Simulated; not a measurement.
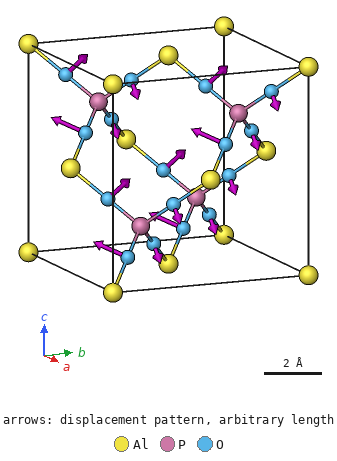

The lowest optical mode of solid AlPO$_{4}$ (a generated structure), space group F-43m (No. 216), at the zone centre. The purple arrows give the relative displacements of the atoms. Style: ball-and-stick. Shown: the conventional cell (4 times the calculation's cell), slightly off an axis. Lengths and directions refer to the drawn axes.

Method: DFT PBE, scalar-relativistic, plane waves, PAW.

Input file:
```yaml
crystal:
  lattice:
    - [0.0, 3.7768488998, 3.7768488998]
    - [3.7768488998, 0.0, 3.7768488998]
    - [3.7768488998, 3.7768488998, 0.0]
  atoms:
    - { symbol: Al, position: [0.0, 0.0, 0.0] }
    - { symbol: P, position: [0.25, 0.25, 0.25] }
    - { symbol: O, position: [0.1329083234, 0.1329083234, 0.1329083234] }
    - { symbol: O, position: [0.1329083234, 0.1329083234, 0.6012750297] }
    - { symbol: O, position: [0.1329083234, 0.6012750297, 0.1329083234] }
    - { symbol: O, position: [0.6012750297, 0.1329083234, 0.1329083234] }
basis:
  ecutwfc: 420
kpoints:
  mp_grid: { grid: [6, 6, 6] }
hamiltonian:
  xc: pbe
scf:
  occupations: { method: fixed }
output:
  eigenvalues: true
phonons:
  method: dfpt
  dielectric: true
  rigid_motions: translations
  eigenvectors: true
  qmesh: [2, 2, 2]
  temperatures: { t_max: 1000, t_step: 100 }
  qpath:
    path:
      - [[0.0, 0.0, 0.0], [-0.5, -0.5, 0.0], [-0.375, -0.375, 0.25]]
      - [[-0.375, 0.0, 0.375], [0.0, 0.0, 0.0], [0.0, 0.0, 0.5], [-0.5, -0.25, 0.25], [-0.5, -0.5, 0.0]]
    npoints: 8
```

Command:
```bash
dft run input.yaml --threads 1 --pin off --max-ram 2048MiB --backend cpu --events-out ev --progress --plain --runs-dir out
```

Frequencies are those without the non-analytic (LO–TO) term.

Is the structure stable against all modes at this point?

Answer. No. This is the T₁ mode (triply degenerate; one member of the set is drawn) at 83i cm⁻¹, the lowest optical level, silent by symmetry (neither infrared- nor Raman-active). The Al and P atoms stay at rest; atoms of one kind move against one another, with no net shift of their sublattice; the Al–O, O–P bond lengths don't change to first order, so for these it is a bending, tilting or sliding motion. The frequency is imaginary, so the structure is unstable against this distortion. Freezing in the drawn pattern lowers the space group from F-43m to Cm (No. 8).

Run time: the PBE phonon run behind this took 5.1 min (wall time) on one thread of Arm Neoverse V1, with a peak memory of 0.89 GiB. The host was shared, and the program was a development build.
